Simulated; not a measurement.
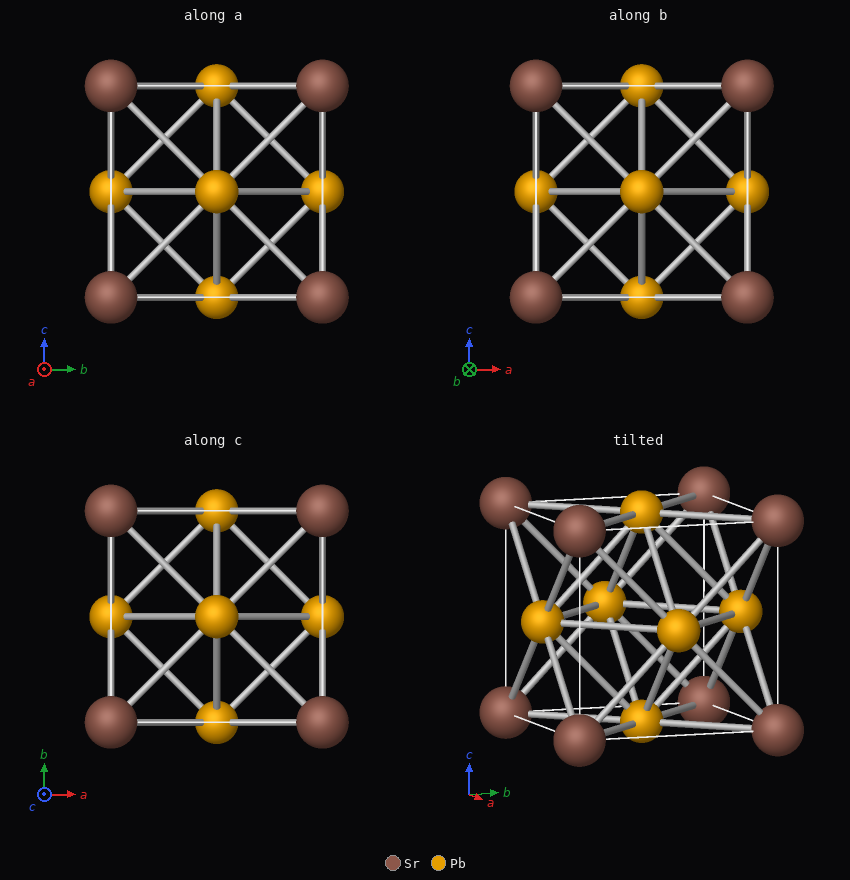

Shown here is a ball-and-stick view of the crystal, taken along the a axis, along the b axis, along the c axis and slightly off an axis. The lines enclose the conventional unit cell; boundary atoms appear with their images.

Lattice parameters: a = 4.9721 Å, b = 4.9721 Å, c = 4.9721 Å, α = 90.000°, β = 90.000°, γ = 90.000°.

Transcribe the picture into a CIF in P1 with every atom of the cell.

Answer.
```cif
data_structure
_symmetry_space_group_name_H-M 'P 1'
_symmetry_Int_Tables_number 1
_cell_length_a 4.9721
_cell_length_b 4.9721
_cell_length_c 4.9721
_cell_angle_alpha 90.000
_cell_angle_beta 90.000
_cell_angle_gamma 90.000
_cell_volume 122.92
loop_
_atom_site_label
_atom_site_type_symbol
_atom_site_fract_x
_atom_site_fract_y
_atom_site_fract_z
_atom_site_occupancy
Sr1 Sr 0.0000 0.0000 0.0000 1
Pb1 Pb 0.0000 0.5000 0.5000 1
Pb2 Pb 0.5000 0.5000 0.0000 1
Pb3 Pb 0.5000 0.0000 0.5000 1
```

It derives from a structure type filled with these elements by a generator (whether the compound takes this form wasn't checked). The cell was then strained or its atoms displaced on purpose. It was run through an electronic-structure code as a DFT input.

Cost: the PBEsol single point behind this (4 atoms in its input) took 2.8 s of wall time on 4 threads (processor not recorded). Command: `dft run input.yaml --threads 4 --pin off --max-ram 4096MiB --backend cpu --events-out ev --progress --plain --runs-dir out`. The program was a development build.
